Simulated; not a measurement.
Input

```
crystal:
  lattice:
    - [2.5718004957, 0.0, 0.0]
    - [0.0, 2.5718004957, 0.0]
    - [0.0, 0.0, 2.5718004957]
  atoms:
    - { symbol: Ta, position: [0.0, 0.0, 0.0] }
hamiltonian:
  xc: lda
  pseudopotentials:
    kind: paw
    paw:
      Ta: "pseudopotentials/Ta.paw"
basis:
  ecutwfc: 420
  fft_grid_basis: typed
kpoints:
  mp_grid: { grid: [13, 13, 13], shift: [0, 0, 0] }
magnetization:
  spin_polarized: false
scf:
  occupations: { method: fermi_dirac, width: 0.1 }
  lower_state_search: "off"
output:
  stress: true
  write_density: true
  write_potential: true
  elf: true
  volumetric_format: npy
```

Below, planes, directions and counts refer to the conventional cell (a = 2.57 Å, b = 2.57 Å, c = 2.57 Å, α = 90.00°, β = 90.00°, γ = 90.00°).

Space group Pm-3m; set up as Ta, simple cubic; a generated structure, not necessarily the stable one; changed on purpose from its base cell (volume × 0.88); computed pressure about 27 GPa in this cell; computed without spin polarisation.

These are results of DFT, LDA (PW92), plane waves (420 eV) with PAW, scalar-relativistic, not measurements.

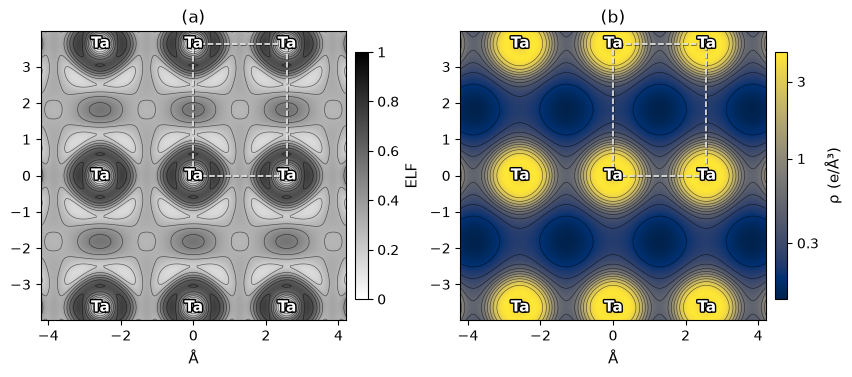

Ta. (a) ELF; (b) valence charge density (pseudo) on the (101) plane of the conventional cell.

The density is the valence pseudo-density of a PAW calculation; it isn't the true density close to the nuclei.

Read the bonding off the picture.

The plane passes through Ta nuclei. Ta–Ta (2.57 Å): ρ is about 0.51 e/Å³ halfway; the ELF is about 0.35 at the midpoint. Between the atoms the lowest density in this plane is 0.13 e/Å³. The features right at Ta lie inside the PAW spheres, where the map follows smoothed inner orbitals and isn't to be read closely.

The run behind this needed 1.3 s of wall time on 2 threads (processor not recorded). The program was a development build.
